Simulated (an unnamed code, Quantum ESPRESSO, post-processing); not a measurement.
# Thickness dependence of honeycomb ZnS, part 5 of 7

What does each added layer of honeycomb ZnS bring in screening, and what does it do to the gap?

Quantum ESPRESSO 7.5; plane-wave DFT, LDA, GBRV ultrasoft pseudopotentials; geometry by the unnamed code with PAW datasets.

So far. Step 7 (Band structure, 1 layer: no field): Along this path the valence top lies at Γ and the conduction bottom at Γ. The valence levels at Γ and K lie only 0.03 eV apart, so strain, functional or spin-orbit coupling can change their order. Step 13 (Electrostatic potential, 2 layers): The slope in the vacuum is 0.100 eV/Å for an applied 0.10 V/Å, as it should be.

## 14. Band structure, 2 layers: no field

n2.f0.bands.in

```
&control
  prefix = 'n2.f0.bands'
  outdir = './out'
  pseudo_dir = './pseudo'
  calculation = 'bands'
  tefield = .true.
  dipfield = .true.
/
&system
  ibrav = 0
  nat = 4
  ntyp = 2
  ecutwfc = 40
  ecutrho = 200
  occupations = 'smearing'
  smearing = 'fd'
  degauss = 0.004
  edir = 3
  emaxpos = 0.97
  eopreg = 0.04
  eamp = 0.0
  nbnd = 30
/
&electrons
  conv_thr = 1e-07
  mixing_beta = 0.4
  electron_maxstep = 120
  mixing_mode = 'local-TF'
/
ATOMIC_SPECIES
  S   32.0600  s_lda_v1.4.uspp.F.UPF
  Zn  65.3800  zn_lda_v1.uspp.F.UPF
CELL_PARAMETERS angstrom
  3.88128692067778 -0.00000000000000 -0.00000000000000
  -1.94064346033889 3.36129307268324 0.00000000000000
  -0.00000000000000 0.00000000000000 20.30000000000000
ATOMIC_POSITIONS crystal
  S   0.666666666667 0.333333333333 0.422859283201
  Zn  0.333333333333 0.666666666667 0.450598439216
  S   0.333333333333 0.666666666667 0.577140791134
  Zn  0.666666666667 0.333333333333 0.549401486449
K_POINTS crystal_b
4
  0.0000000000 0.0000000000 0.0000000000 12
  0.5000000000 0.0000000000 0.0000000000 12
  0.3333333333 0.3333333333 0.0000000000 12
  0.0000000000 0.0000000000 0.0000000000 1
```

On the command line:

```bash
$ cp -r out/n2.f0.save out/n2.f0.bands.save
$ cp out/n2.f0.xml out/n2.f0.bands.xml
$ OMP_NUM_THREADS=1 mpirun -n 2 pw.x -nk 2 -in n2.f0.bands.in > n2.f0.bands.out
```

What it wrote:

```text
[banner, memory and clock lines left out]
Program PWSCF v.7.5 starts

          URL

     Presently no symmetry can be used with electric field

     Atomic positions and unit cell read from directory:
     ./out/n2.f0.bands.save/

     G-vector sticks info

     bravais-lattice index     =            0
     lattice parameter (alat)  =       7.3346  a.u.
     unit-cell volume          =    1787.2066 (a.u.)^3
     number of atoms/cell      =            4
     number of atomic types    =            2
     number of electrons       =        52.00
     number of Kohn-Sham states=           30
     kinetic-energy cutoff     =      40.0000  Ry
     charge density cutoff     =     200.0000  Ry
     Exchange-correlation= SLA  PZ   NOGX NOGC
                           (   1   1   0   0   0   0   0)

     celldm(1)=   7.334569  celldm(2)=   0.000000  celldm(3)=   0.000000
     celldm(4)=   0.000000  celldm(5)=   0.000000  celldm(6)=   0.000000

     crystal axes: (cart. coord. in units of alat)
               a(1) = (   1.000000  -0.000000  -0.000000 )
               a(2) = (  -0.500000   0.866025   0.000000 )
               a(3) = (  -0.000000   0.000000   5.230224 )

     reciprocal axes: (cart. coord. in units 2 pi/alat)
               b(1) = (  1.000000  0.577350  0.000000 )
               b(2) = (  0.000000  1.154701  0.000000 )
               b(3) = (  0.000000  0.000000  0.191196 )

     PseudoPot. # 1 for S  read from file:
     ./pseudo/s_lda_v1.4.uspp.F.UPF
     Pseudo is Ultrasoft + core correction, Zval =  6.0
     Generated by new atomic code, or converted to UPF format
     Using radial grid of  907 points,  6 beta functions with:
                l(1) =   0
                l(2) =   0
                l(3) =   1
                l(4) =   1
                l(5) =   2
                l(6) =   2
     Q(r) pseudized with  8 coefficients,  rinner =    1.300   1.300   1.300
                                                       1.300   1.300

     PseudoPot. # 2 for Zn read from file:
     ./pseudo/zn_lda_v1.uspp.F.UPF
     Pseudo is Ultrasoft, Zval = 20.0
     Generated by new atomic code, or converted to UPF format
     Using radial grid of  943 points,  6 beta functions with:
                l(1) =   0
                l(2) =   0
                l(3) =   1
                l(4) =   1
                l(5) =   2
                l(6) =   2
     Q(r) pseudized with  8 coefficients,  rinner =    1.100   1.100   1.100
                                                       1.100   1.100

     atomic species   valence    mass     pseudopotential
     S                 6.00    32.06000     S ( 1.00)
     Zn               20.00    65.38000     Zn( 1.00)

     No symmetry found

   Cartesian axes

     site n.     atom                  positions (alat units)
         1        S      tau(   1) = (   0.5000000   0.2886751   2.2116488  )
         2        Zn     tau(   2) = (  -0.0000000   0.5773503   2.3567308  )
         3        S      tau(   3) = (  -0.0000000   0.5773503   3.0185756  )
         4        Zn     tau(   4) = (   0.5000000   0.2886751   2.8734928  )

     number of k points=    37  Fermi-Dirac smearing, width (Ry)=  0.0040
                       cart. coord. in units 2pi/alat
        k(    1) = (   0.0000000   0.0000000   0.0000000), wk =   0.0540541
        k(    2) = (   0.0416667   0.0240563   0.0000000), wk =   0.0540541
        k(    3) = (   0.0833333   0.0481125   0.0000000), wk =   0.0540541
        k(    4) = (   0.1250000   0.0721688   0.0000000), wk =   0.0540541
        k(    5) = (   0.1666667   0.0962250   0.0000000), wk =   0.0540541
        k(    6) = (   0.2083333   0.1202813   0.0000000), wk =   0.0540541
        k(    7) = (   0.2500000   0.1443376   0.0000000), wk =   0.0540541
        k(    8) = (   0.2916667   0.1683938   0.0000000), wk =   0.0540541
        k(    9) = (   0.3333333   0.1924501   0.0000000), wk =   0.0540541
        k(   10) = (   0.3750000   0.2165064   0.0000000), wk =   0.0540541
        k(   11) = (   0.4166667   0.2405626   0.0000000), wk =   0.0540541
        k(   12) = (   0.4583333   0.2646189   0.0000000), wk =   0.0540541
        k(   13) = (   0.5000000   0.2886751   0.0000000), wk =   0.0540541
        k(   14) = (   0.4861111   0.3127314   0.0000000), wk =   0.0540541
        k(   15) = (   0.4722222   0.3367877   0.0000000), wk =   0.0540541
        k(   16) = (   0.4583333   0.3608439   0.0000000), wk =   0.0540541
        k(   17) = (   0.4444444   0.3849002   0.0000000), wk =   0.0540541
        k(   18) = (   0.4305556   0.4089564   0.0000000), wk =   0.0540541
        k(   19) = (   0.4166667   0.4330127   0.0000000), wk =   0.0540541
        k(   20) = (   0.4027778   0.4570690   0.0000000), wk =   0.0540541
        k(   21) = (   0.3888889   0.4811252   0.0000000), wk =   0.0540541
        k(   22) = (   0.3750000   0.5051815   0.0000000), wk =   0.0540541
        k(   23) = (   0.3611111   0.5292377   0.0000000), wk =   0.0540541
        k(   24) = (   0.3472222   0.5532940   0.0000000), wk =   0.0540541
        k(   25) = (   0.3333333   0.5773503   0.0000000), wk =   0.0540541
        k(   26) = (   0.3055556   0.5292377   0.0000000), wk =   0.0540541
        k(   27) = (   0.2777778   0.4811252   0.0000000), wk =   0.0540541
        k(   28) = (   0.2500000   0.4330127   0.0000000), wk =   0.0540541
        k(   29) = (   0.2222222   0.3849002   0.0000000), wk =   0.0540541
        k(   30) = (   0.1944444   0.3367877   0.0000000), wk =   0.0540541
        k(   31) = (   0.1666667   0.2886751   0.0000000), wk =   0.0540541
        k(   32) = (   0.1388889   0.2405626   0.0000000), wk =   0.0540541
        k(   33) = (   0.1111111   0.1924501   0.0000000), wk =   0.0540541
        k(   34) = (   0.0833333   0.1443376   0.0000000), wk =   0.0540541
        k(   35) = (   0.0555556   0.0962250   0.0000000), wk =   0.0540541
        k(   36) = (   0.0277778   0.0481125   0.0000000), wk =   0.0540541
        k(   37) = (   0.0000000   0.0000000   0.0000000), wk =   0.0540541

     Dense  grid:    85565 G-vectors     FFT dimensions: (  36,  36, 180)

     Smooth grid:    61121 G-vectors     FFT dimensions: (  30,  30, 160)

     The potential is recalculated from file :
     ./out/n2.f0.bands.save/charge-density

     negative rho (up, down):  8.127E-04 0.000E+00

     Adding external electric field

     Computed dipole along edir(3) :
        Dipole               -0.0000 Ry au,         -0.0000 Debye
        Dipole field         -0.0000 Ry au,

        Potential amp.        0.0000 Ry
        Total length         36.8270 bohr

     Starting wfcs are   34 randomized atomic wfcs

     Band Structure Calculation
[...]
-3.7870  -3.3455   0.6587   1.4840   1.9940   3.2449

          k = 0.4722 0.3368 0.0000 (  7630 PWs)   bands (ev):

  -126.7723-126.7722 -81.4082 -81.4081 -81.4077 -81.4060 -81.4058 -81.4058
   -14.5695 -14.3266  -9.0429  -8.9325  -8.9009  -8.8676  -8.8002  -8.7621
    -8.7237  -8.6038  -8.4619  -8.3921  -7.4946  -6.8192  -4.9439  -4.5984
    -3.8427  -3.3520   0.7869   1.5659   2.0096   3.2736

          k = 0.4583 0.3608 0.0000 (  7628 PWs)   bands (ev):

  -126.7723-126.7722 -81.4082 -81.4081 -81.4077 -81.4060 -81.4058 -81.4058
   -14.5592 -14.3250  -9.0351  -8.9310  -8.8961  -8.8789  -8.8046  -8.7468
    -8.7272  -8.5867  -8.4714  -8.3869  -7.4740  -6.8195  -5.0780  -4.5859
    -3.9253  -3.3637   0.9897   1.6909   2.0355   3.3236

          k = 0.4444 0.3849 0.0000 (  7626 PWs)   bands (ev):

  -126.7723-126.7722 -81.4082 -81.4081 -81.4077 -81.4060 -81.4058 -81.4058
   -14.5451 -14.3233  -9.0243  -8.9304  -8.8898  -8.8854  -8.8102  -8.7367
    -8.7319  -8.5606  -8.4828  -8.3813  -7.4450  -6.8208  -5.2469  -4.5765
    -4.0197  -3.3814   1.2536   1.8438   2.0712   3.3984

          k = 0.4306 0.4090 0.0000 (  7610 PWs)   bands (ev):

  -126.7723-126.7722 -81.4082 -81.4081 -81.4077 -81.4060 -81.4058 -81.4058
   -14.5277 -14.3217  -9.0108  -8.9311  -8.8858  -8.8822  -8.8168  -8.7378
    -8.7327  -8.5269  -8.4952  -8.3757  -7.4076  -6.8243  -5.4380  -4.5825
    -4.1034  -3.4058   1.5628   2.0059   2.1168   3.5014

          k = 0.4167 0.4330 0.0000 (  7602 PWs)   bands (ev):

  -126.7723-126.7722 -81.4082 -81.4081 -81.4078 -81.4060 -81.4058 -81.4058
   -14.5074 -14.3209  -8.9950  -8.9322  -8.8814  -8.8737  -8.8239  -8.7446
    -8.7337  -8.5083  -8.4883  -8.3701  -7.3618  -6.8311  -5.6394  -4.6204
    -4.1506  -3.4377   1.8982   2.1586   2.1732   3.6335

          k = 0.4028 0.4571 0.0000 (  7590 PWs)   bands (ev):

  -126.7723-126.7722 -81.4082 -81.4081 -81.4078 -81.4060 -81.4058 -81.4058
   -14.4850 -14.3213  -8.9775  -8.9320  -8.8744  -8.8648  -8.8307  -8.7521
    -8.7385  -8.5215  -8.4479  -8.3646  -7.3078  -6.8427  -5.8404  -4.6925
    -4.1500  -3.4776   2.1914   2.2857   2.2875   3.7878

          k = 0.3889 0.4811 0.0000 (  7596 PWs)   bands (ev):

  -126.7723-126.7723 -81.4082 -81.4081 -81.4078 -81.4060 -81.4058 -81.4058
   -14.4611 -14.3237  -8.9593  -8.9297  -8.8682  -8.8559  -8.8350  -8.7597
    -8.7462  -8.5343  -8.4090  -8.3591  -7.2464  -6.8606  -6.0311  -4.7801
    -4.1128  -3.5262   2.2818   2.3851   2.5794   3.8117

          k = 0.3750 0.5052 0.0000 (  7604 PWs)   bands (ev):

  -126.7723-126.7723 -81.4082 -81.4081 -81.4078 -81.4060 -81.4058 -81.4058
   -14.4365 -14.3288  -8.9415  -8.9253  -8.8677  -8.8477  -8.8324  -8.7668
    -8.7558  -8.5460  -8.3749  -8.3535  -7.1792  -6.8858  -6.2016  -4.8630
    -4.0533  -3.5837   2.3498   2.4507   2.8157   3.7766

          k = 0.3611 0.5292 0.0000 (  7614 PWs)   bands (ev):

  -126.7723-126.7723 -81.4082 -81.4081 -81.4078 -81.4060 -81.4058 -81.4058
   -14.4121 -14.3373  -8.9260  -8.9189  -8.8736  -8.8407  -8.8231  -8.7729
    -8.7665  -8.5558  -8.3489  -8.3475  -7.1102  -6.9182  -6.3404  -4.9284
    -3.9801  -3.6504   2.4118   2.4872   2.9252   3.8581

          k = 0.3472 0.5533 0.0000 (  7586 PWs)   bands (ev):

  -126.7723-126.7723 -81.4082 -81.4082 -81.4078 -81.4060 -81.4058 -81.4058
   -14.3887 -14.3500  -8.9147  -8.9117  -8.8821  -8.8358  -8.8121  -8.7772
    -8.7765  -8.5625  -8.3411  -8.3345  -7.0463  -6.9564  -6.4338  -4.9693
    -3.8984  -3.7264   2.4613   2.4989   2.9437   3.9933

          k = 0.3333 0.5774 0.0000 (  7596 PWs)   bands (ev):

  -126.7723-126.7723 -81.4082 -81.4082 -81.4078 -81.4060 -81.4058 -81.4058
   -14.3674 -14.3674  -8.9087  -8.9087  -8.8876  -8.8340  -8.8063  -8.7801
    -8.7801  -8.5650  -8.3342  -8.3342  -6.9969  -6.9969  -6.4671  -4.9831
    -3.8112  -3.8112   2.4903   2.4903   2.9406   4.1003

          k = 0.3056 0.5292 0.0000 (  7607 PWs)   bands (ev):

  -126.7723-126.7723 -81.4082 -81.4081 -81.4078 -81.4060 -81.4058 -81.4058
   -14.4188 -14.3343  -8.9372  -8.9117  -8.8712  -8.8414  -8.8171  -8.7890
    -8.7617  -8.5547  -8.3757  -8.3198  -7.0638  -6.9361  -6.3503  -4.9307
    -4.0041  -3.6300   2.4304   2.4887   2.9619   3.8717

          k = 0.2778 0.4811 0.0000 (  7601 PWs)   bands (ev):

  -126.7723-126.7722 -81.4082 -81.4081 -81.4078 -81.4060 -81.4059 -81.4058
   -14.4941 -14.3188  -8.9882  -8.9279  -8.8622  -8.8510  -8.8187  -8.8112
    -8.7482  -8.5307  -8.4476  -8.3101  -7.0705  -6.8439  -6.0876  -4.7869
    -4.2185  -3.4526   2.3422   2.4662   2.9655   3.5775

          k = 0.2500 0.4330 0.0000 (  7639 PWs)   bands (ev):

  -126.7723-126.7722 -81.4082 -81.4081 -81.4078 -81.4060 -81.4059 -81.4058
   -14.5929 -14.3248  -9.0511  -8.9518  -8.8938  -8.8415  -8.8394  -8.8001
    -8.7599  -8.5065  -8.5040  -8.3153  -6.9765  -6.6859  -5.7598  -4.5743
    -4.4353  -3.2926   2.2532   2.4513   2.9033   3.2738

          k = 0.2222 0.3849 0.0000 (  7647 PWs)   bands (ev):

  -126.7723-126.7722 -81.4083 -81.4080 -81.4077 -81.4060 -81.4059 -81.4058
   -14.7112 -14.3530  -9.1140  -8.9826  -8.9336  -8.8670  -8.8286  -8.8086
    -8.7640  -8.5244  -8.4888  -8.3395  -6.7683  -6.4856  -5.4024  -4.6212
    -4.3145  -3.1606   2.1715   2.4025   2.8178   2.9903

          k = 0.1944 0.3368 0.0000 (  7655 PWs)   bands (ev):

  -126.7724-126.7722 -81.4083 -81.4079 -81.4077 -81.4060 -81.4060 -81.4058
   -14.8423 -14.4008  -9.1661  -9.0183  -8.9781  -8.8802  -8.8656  -8.8104
    -8.7324  -8.5236  -8.4782  -8.3770  -6.4556  -6.2932  -5.0572  -4.7029
    -4.0272  -3.0629   2.0683   2.2504   2.7655   2.7671

          k = 0.1667 0.2887 0.0000 (  7663 PWs)   bands (ev):

  -126.7724-126.7722 -81.4083 -81.4079 -81.4077 -81.4060 -81.4060 -81.4058
   -14.9778 -14.4627  -9.2017  -9.0545  -9.0215  -8.9215  -8.8812  -8.7925
    -8.6962  -8.5168  -8.4765  -8.4175  -6.1857  -6.0559  -4.8183  -4.5265
    -3.7318  -3.0003   1.8750   1.9839   2.6617   2.7636

          k = 0.1389 0.2406 0.0000 (  7661 PWs)   bands (ev):

  -126.7724-126.7722 -81.4083 -81.4078 -81.4076 -81.4061 -81.4060 -81.4058
   -15.1089 -14.5315  -9.2208  -9.0914  -9.0566  -8.9731  -8.8723  -8.7746
    -8.6569  -8.5097  -8.4966  -8.4427  -6.2064  -5.5868  -4.5559  -4.1981
    -3.4476  -2.9682   1.5681   1.6383   2.6895   2.8161

          k = 0.1111 0.1925 0.0000 (  7657 PWs)   bands (ev):

  -126.7724-126.7722 -81.4083 -81.4077 -81.4076 -81.4061 -81.4061 -81.4058
   -15.2275 -14.5997  -9.2266  -9.1287  -9.0793  -9.0179  -8.8551  -8.7590
    -8.6173  -8.5392  -8.5023  -8.4482  -6.3102  -5.0674  -4.1832  -3.8741
    -3.1937  -2.9589   1.1790   1.2443   2.8010   2.9399

          k = 0.0833 0.1443 0.0000 (  7681 PWs)   bands (ev):

  -126.7724-126.7722 -81.4083 -81.4076 -81.4076 -81.4061 -81.4061 -81.4058
   -15.3268 -14.6605  -9.2240  -9.1622  -9.0927  -9.0546  -8.8309  -8.7467
    -8.5871  -8.5833  -8.4915  -8.4493  -6.4361  -4.5226  -3.7813  -3.5642
    -3.0049  -2.9460   0.7359   0.8228   2.9494   3.1346

          k = 0.0556 0.0962 0.0000 (  7683 PWs)   bands (ev):

  -126.7724-126.7722 -81.4083 -81.4076 -81.4075 -81.4061 -81.4061 -81.4058
   -15.4014 -14.7081  -9.2179  -9.1882  -9.1000  -9.0819  -8.8006  -8.7379
    -8.6349  -8.5620  -8.4745  -8.4497  -6.5471  -3.9919  -3.5034  -3.1949
    -3.0013  -2.8187   0.2812   0.4046   3.0819   3.3185

          k = 0.0278 0.0481 0.0000 (  7707 PWs)   bands (ev):

  -126.7724-126.7722 -81.4083 -81.4075 -81.4075 -81.4061 -81.4061 -81.4058
   -15.4477 -14.7384  -9.2123  -9.2045  -9.1036  -9.0988  -8.7652  -8.7326
    -8.6809  -8.5529  -8.4573  -8.4500  -6.6218  -3.5449  -3.3651  -3.0468
    -2.8464  -2.7284  -0.0947   0.0602   3.1538   3.2202

          k = 0.0000 0.0000 0.0000 (  7691 PWs)   bands (ev):

  -126.7724-126.7722 -81.4083 -81.4075 -81.4075 -81.4061 -81.4061 -81.4058
   -15.4634 -14.7488  -9.2101  -9.2101  -9.1046  -9.1046  -8.7309  -8.7309
    -8.7187  -8.5507  -8.4501  -8.4501  -6.6481  -3.3214  -3.3214  -3.1085
    -2.6992  -2.6992  -0.2490  -0.0829   3.1720   3.1859

     XML data file, pseudopotentials, collected wavefunctions

```

Read from the output:

| Item | Value |
| --- | --- |
| dipole along the normal | 0 e·Å |
| valence top, on the run's zero | -2.699 eV |
| conduction bottom, on the run's zero | -0.2490 eV |
| gap by band count | 2.450 eV |

Band numbers count within the set of bands kept for display. The electronic bands at the labelled points (eV, zero at the highest filled level of the SCF mesh; v1 is the highest filled band, c1 the lowest empty one):

```tsv
point	v4	v3	v2	v1	c1	c2	c3	c4
Γ	-0.62	-0.41	0.00	0.00	2.45	2.62	5.87	5.88
M	-2.13	-1.91	-1.07	-0.64	3.31	4.15	4.69	5.93
K	-3.77	-2.28	-1.11	-1.11	5.19	5.19	5.64	6.80
Γ	-0.62	-0.41	0.00	0.00	2.45	2.62	5.87	5.88
```

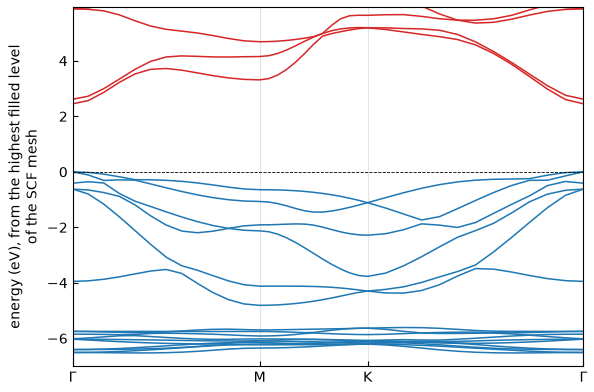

Electronic bands along the path; lines of filled and empty bands in two colours.

Along this path the valence top lies at Γ and the conduction bottom at Γ.

## 15. Polarisability from the dipole between 0 and 0.1 V/A, 2 layers

Numbers from this step:

- polarisability a cell: 5.109 Å³
- sheet polarisability 4πα/A: 4.921 Å

The change of the potential energy, second field less first by z:

```tsv
z (Å)	change of the potential energy, second field less first (eV)
0	-0.384
1	-0.669
2	-0.569
3	-0.469
4	-0.369
5	-0.269
6	-0.170
7	-0.0784
8	-0.0251
9	-0.0142
10	-0.00316
11	0.0122
12	0.0198
13	0.0565
14	0.141
15	0.240
16	0.339
17	0.439
18	0.539
19	0.639
20	0.154
```

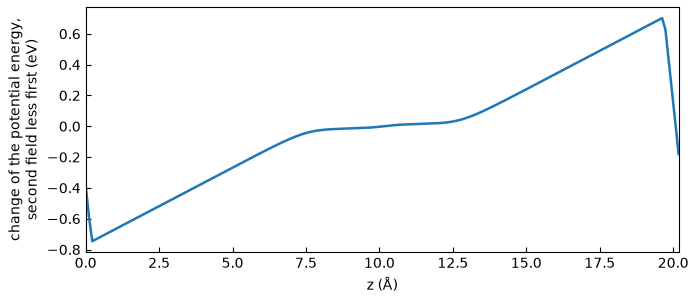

Change of the potential energy, second field less first against z.

[end of part 5 of 7]

[Logs are printed without paths, hosts, clocks, repeated set-up lines and the standing remarks that a program may print on its own settings, such as how far it seeks lower states.]

[Hosts, paths, dates, database ids (printed as entryN), source tags and the programs' standing remarks are cut or masked in the printed files.]

[Maps of the electrostatic potential energy from the unnamed code leave out the sawtooth potential of an applied field or a dipole correction, so their vacuum need not be flat; planar profiles and work functions include it.]
